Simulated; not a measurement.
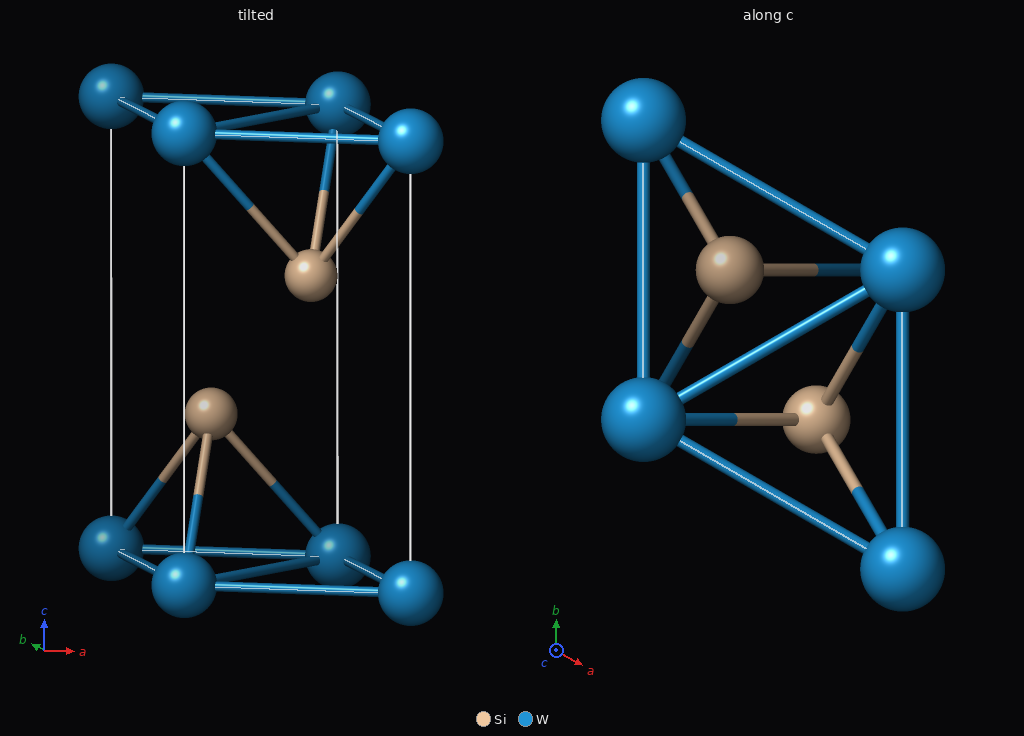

A ball-and-stick rendering, viewed slightly off an axis and along the c axis. The edges of the conventional unit cell are marked. Cell: a = 2.95 Å, b = 2.95 Å, c = 5.85 Å, α = 90.00°, β = 90.00°, γ = 120.00°.

Origin of the cell: a structure type filled with these elements by a generator (whether the compound takes this form wasn't checked). Earlier steps of the study, as a rule a relaxation of our own, may have changed the cell and positions, so they can lie some per cent off the listed ones. It went into a calculation with the program.

> State composition, symmetry and coordination.

Composition: Si₂W. The atoms follow space group P-3m1 (No. 164); the Bravais lattice is primitive hexagonal. The cell comprises 1 formula unit: 2 Si, 1 W. By contacts within bonding range, the coordination numbers are Si 3 and W 12.

Setup: DFT PBE, scalar-relativistic, plane waves, PAW; 420 eV cutoff, an 18×18×8 k-point mesh, Gaussian smearing of 0.1 eV, no spin polarisation.

> What does the calculation say: metal or gapped?

No gap: in this calculation bands cross the Fermi level.

> Give the Bader charge of each element.

Si -0.07 e; W +0.13 e.

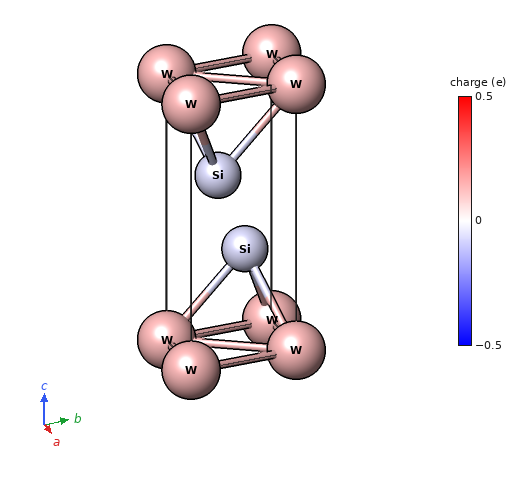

The atoms coloured by those charges. The run's cell of 3 atoms is drawn.

> Does this geometry sit at a stationary point of the energy?

Yes. All forces vanish to within 0.01 eV/Å. The pressure is 0.0 GPa, close to zero.

The PBE single point behind this (3 atoms in its input) took 1.9 min on one thread of Intel Xeon at 2.5 GHz (Skylake/Cascade Lake), with a peak memory of 0.53 GiB. Command: `dft run input.yaml --threads 1 --pin off --max-ram 2560MiB --backend cpu --events-out ev --progress --plain --runs-dir out`. The host was shared with other jobs. The program was a development build.
